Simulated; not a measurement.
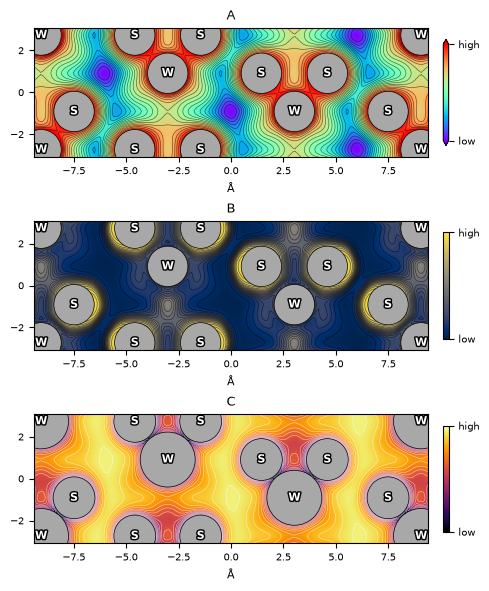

WS₂: 3 fields on the (110) plane of the conventional cell, with unlabelled colour scales. Grey discs cover the atomic cores.

Space group R3m; started from the 3R (MoS2) bulk prototype, which need not be the ambient phase.

Computed with DFT, PBE-D3(BJ), plane waves, PAW.

Which field does each panel show? The fields are: electron localisation function, electrostatic potential energy of an electron and valence pseudo-density.

Panel A: valence pseudo-density. Panel B: electron localisation function. Panel C: electrostatic potential energy of an electron (low next to the atoms, rising into the space between them).

Time and hardware: the PBE-D3(BJ) relaxation behind this needed 14 s on 4 threads of Intel Xeon 6975P-C (Granite Rapids). Shared host; development build.
